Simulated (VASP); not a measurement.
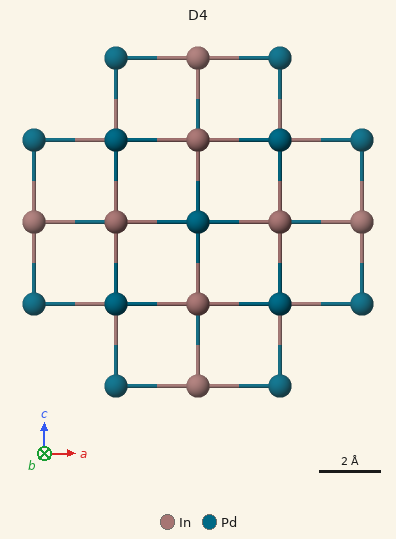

A crystal of InPd (a generated structure, set up in Fm-3m), relaxed (cell and atoms) with several dispersion corrections. The picture shows the result with D4. Style: ball-and-stick. Shown: the conventional cell (4 times the calculation's cell), along the b axis. Lengths and directions refer to the drawn axes.

Computed with VASP 6.6.1: r2SCAN, VASP PAW PBE potentials, recommended. Settings: plane-wave cutoff 600 eV; k-point mesh 8 × 8 × 8; occupations fermi-dirac; smearing width 0.05 eV; no spin polarisation.

```json
{"dispersion correction": "rVV10", "volume (Å³/atom)": "?", "a (Å)": "?"}
{"dispersion correction": "D4", "volume (Å³/atom)": "19.949", "a (Å)": "5.424"}
{"dispersion correction": "D3(BJ)", "volume (Å³/atom)": "19.794", "a (Å)": "5.410"}
{"dispersion correction": "none", "volume (Å³/atom)": "20.151", "a (Å)": "5.442"}
```

Question: One row is withheld. What does the calculation give there?

Answer: With rVV10 the volume falls between D3(BJ) (19.794) and D4 (19.949). The calculation gives 19.879 Å³/atom (a = 5.418 Å). In order of volume: D3(BJ) < rVV10 < D4 < none; the spread is 1.8 %.

Run times: 4 timed runs behind this (inputs of 2 atoms) took 2.5 to 6.6 min of wall time each, on one MPI rank of Intel Xeon Platinum 8488C (Sapphire Rapids). For example: r2SCAN cell relaxation, 2.5 min; r2SCAN+D3(BJ) cell relaxation, 2.8 min; r2SCAN+D4 cell relaxation, 3.6 min. This isn't a like-for-like benchmark. The hosts were shared, so the times are rough.
